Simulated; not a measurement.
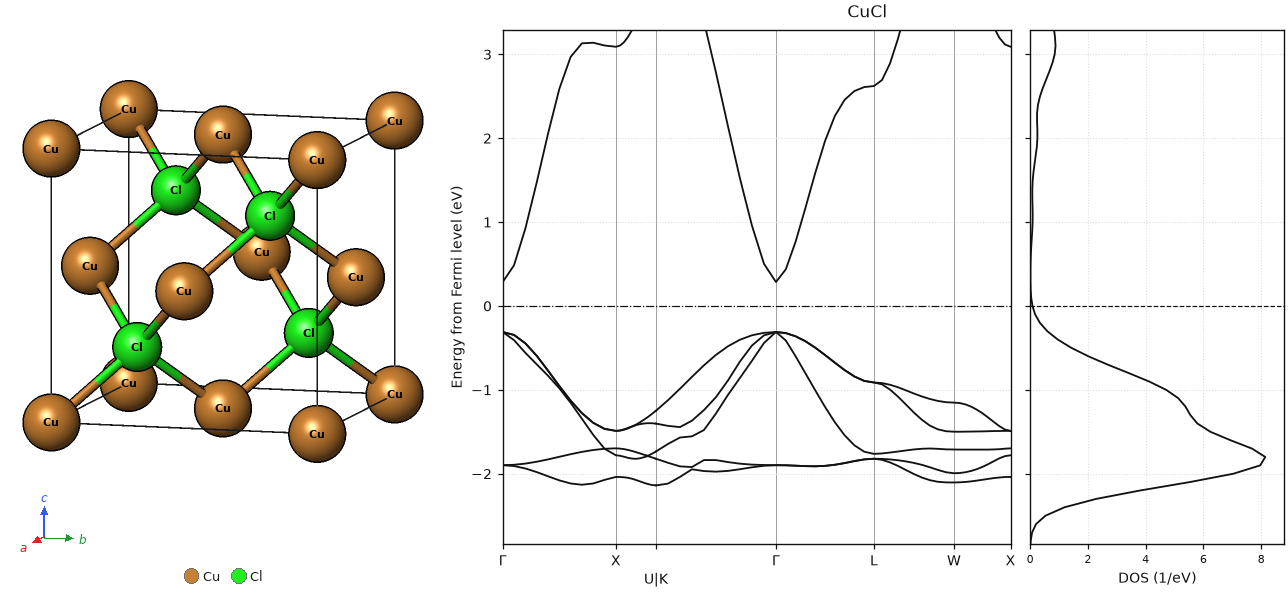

Band structure and density of states, beside the structure. Energies are counted from the Fermi level. The DOS curve is built from the levels of the k mesh with Gaussians 0.55 eV wide, which also blur the band edges; ripples of that width can come from the mesh.

Structure: zincblende CuCl, space group F-43m (No. 216), 2 atoms in the primitive cell, relaxed with r2SCAN; cubic a = 5.358 Å.

Level of theory: PBE, built-in PAW set, no spin polarisation, no spin-orbit coupling, 8×8×8 k mesh, 420 eV cutoff, Fermi-Dirac smearing of 0.02 eV.

**Is there a gap? Give its size, its kind and where the band edges lie.**

The material is gapped. The gap along this path is 0.60 eV and direct: both edges lie at Γ.

**What are the direct gaps at X, Γ and L?**

The direct gaps are 4.58 eV at X, 0.60 eV at Γ and 3.54 eV at L.

**Where is the tallest peak of the filled states in the window?**

Within the window shown, the tallest peak of the filled states lies 1.5 eV under the valence-band top, at about 8.1 states per eV and cell.

LDA, GGA and most meta-GGA functionals understate gaps.

Cost: the PBE band structure behind this (2 atoms in its input) took 1.2 s (wall time) on 4 threads of Arm Neoverse V2. Command: `dft run input.yaml --threads 4 --pin off --max-ram 7372MiB --backend cpu --events-out ev --progress --plain --runs-dir out`. The host was shared, and the program was a development build.
